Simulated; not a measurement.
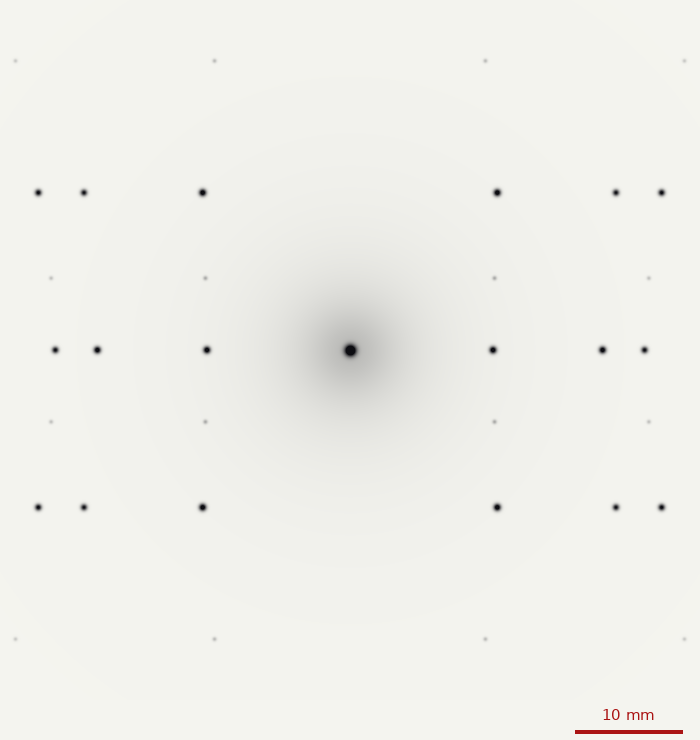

Simulated X-ray rotation photograph: Cu Kα radiation (λ = 1.5418 Å), cylindrical film of radius 28.65 mm unrolled, rotation axis vertical and normal to the beam, kinematic intensities without Lorentz or polarisation factors, the film spanning ±63° about the beam; spots down to d = 1.33 Å.

Measure the layer lines and find the identity period along the axis.

The first layer line lies 6.8 mm from the equator, so tan ν = 0.236, sin ν = 0.230 and the period is λ/sin ν = 6.72 Å. Further lines follow at 14.8, 27.2 mm.

The crystal is BaO, space group P6_3/mmc (No. 194), a = 3.83 Å, c = 6.72 Å (hexagonal axes). Structure: the geometry relaxed at fixed volume with DFT PBEsol, scalar-relativistic, plane waves, PAW; the starting structure was generated, so it need not be a known form of this composition.

About which axis was it rotated?

About [001], whose length in the conventional cell is 6.717 Å. The period alone comes close to that of [210] as well.

Cost: the PBEsol fixed-volume relaxation behind this (4 atoms in its input) took 13 s (wall time) on 4 threads (processor not recorded). The program was a development build.
